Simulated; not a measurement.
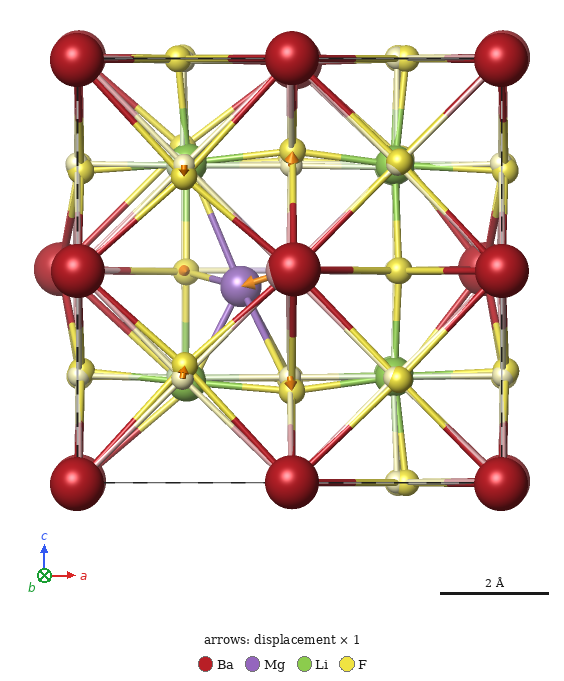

This is a relaxation of a defect cell of composition Ba₇MgLi₈F₂₃ (cell charge −1). The starting structure is drawn faded, the final one solid; orange arrows show the displacements, at their true length.

The picture is a ball-and-stick view of the cell of the calculation (origin shifted), seen along the b axis.

The calculation used DFT, PBEsol, PAW, plane waves.

Input
```yaml
crystal:
  lattice:
    - [7.917162, 0.000000, 0.000000]
    - [0.000000, 7.917162, 0.000000]
    - [0.000000, 0.000000, 7.917162]
  atoms:
    - { symbol: Ba, position: [0.003176, 0.997380, 0.004083] }
    - { symbol: Ba, position: [0.001616, 0.998856, 0.499475] }
    - { symbol: Ba, position: [0.998951, 0.501171, 0.001999] }
    - { symbol: Ba, position: [0.995240, 0.497749, 0.502667] }
    - { symbol: Ba, position: [0.503099, 0.996256, 0.000172] }
    - { symbol: Ba, position: [0.496820, 0.007691, 0.501019] }
    - { symbol: Ba, position: [0.498634, 0.500712, 0.995071] }
    - { symbol: Mg, position: [0.499134, 0.501191, 0.501787] }
    - { symbol: Li, position: [0.247595, 0.251806, 0.248166] }
    - { symbol: Li, position: [0.247056, 0.250908, 0.749317] }
    - { symbol: Li, position: [0.251193, 0.747973, 0.250863] }
    - { symbol: Li, position: [0.249920, 0.747687, 0.748981] }
    - { symbol: Li, position: [0.743941, 0.247371, 0.251670] }
    - { symbol: Li, position: [0.752280, 0.251570, 0.744972] }
    - { symbol: Li, position: [0.751241, 0.751525, 0.249587] }
    - { symbol: Li, position: [0.747337, 0.747131, 0.751231] }
    - { symbol: F, position: [0.248725, 0.246787, 0.996637] }
    - { symbol: F, position: [0.250039, 0.752058, 0.995781] }
    - { symbol: F, position: [0.250651, 0.752985, 0.501614] }
    - { symbol: F, position: [0.752638, 0.249480, 0.002889] }
    - { symbol: F, position: [0.750819, 0.248505, 0.498363] }
    - { symbol: F, position: [0.753536, 0.747630, 0.999195] }
    - { symbol: F, position: [0.748679, 0.753678, 0.501680] }
    - { symbol: F, position: [0.002715, 0.245451, 0.254449] }
    - { symbol: F, position: [0.998299, 0.249693, 0.753666] }
    - { symbol: F, position: [0.000440, 0.749843, 0.253199] }
    - { symbol: F, position: [0.997314, 0.747892, 0.752228] }
    - { symbol: F, position: [0.500293, 0.252013, 0.250293] }
    - { symbol: F, position: [0.503306, 0.254755, 0.749107] }
    - { symbol: F, position: [0.501128, 0.751225, 0.250465] }
    - { symbol: F, position: [0.500277, 0.749947, 0.753808] }
    - { symbol: F, position: [0.246702, 0.000246, 0.247363] }
    - { symbol: F, position: [0.250789, 0.004669, 0.750137] }
    - { symbol: F, position: [0.249642, 0.493958, 0.251575] }
    - { symbol: F, position: [0.251358, 0.497344, 0.751867] }
    - { symbol: F, position: [0.746833, 0.000410, 0.248743] }
    - { symbol: F, position: [0.754019, 0.998673, 0.752132] }
    - { symbol: F, position: [0.751463, 0.499661, 0.249902] }
    - { symbol: F, position: [0.751263, 0.500305, 0.754601] }
  symmetry: { detect: false }
kpoints:
  mp_grid: { grid: [1, 1, 1], shift: [0.25, 0.25, 0.25] }
hamiltonian:
  xc: pbesol
total_charge: -1
scf:
  occupations: { method: fermi_dirac, width: 0.01 }
relax:
  f_tol: 0.03
  max_steps: 80
  escape_saddle: false
  adjacent_minimum: "off"
output:
  forces: true
  eigenvalues: true
  populations: true
  charged_corrections: { epsilon: 12 }
```

Run as
```bash
dft run in.yaml --threads 7 --pin off --max-ram 13300MiB --runs-dir r --events-out ev --progress --plain
```

Question: What did the optimiser do to the structure, and how much energy did it gain?

Answer: Mg8 moves most: 0.96 Å along [−3 0 −1]. By element the largest moves are Mg 0.96 Å, F 0.32 Å, Ba 0.28 Å, Li 0.13 Å. The cell doesn't change. Some distances before and after: Mg8–F39 2.827 → 3.823 Å, Mg8–F23 2.811 → 3.686 Å, Mg8–F21 2.824 → 3.607 Å, Mg8–F19 2.801 → 2.067 Å. Among the angles between lasting bonds that change: Li10–F35–Li12 178.2° → 161.0°, Li10–F29–Li14 178.2° → 162.4°, Li11–F19–Li12 177.6° → 164.0°. Over 13 geometry steps the energy falls by 1.291 eV per cell of the calculation. The largest force component goes from 0.67 to 0.029 eV/Å.

Limits of the set-up: the periodic images lie only 7.9 Å apart, so the values are limited by the cell's size; the cell is charged, on a uniform background, and energies carry no finite-size correction.

The PBEsol relaxation behind this (39 atoms in its input) took 49 s of wall time on 7 threads of Arm Neoverse V2. The host was shared, and the program was a development build.
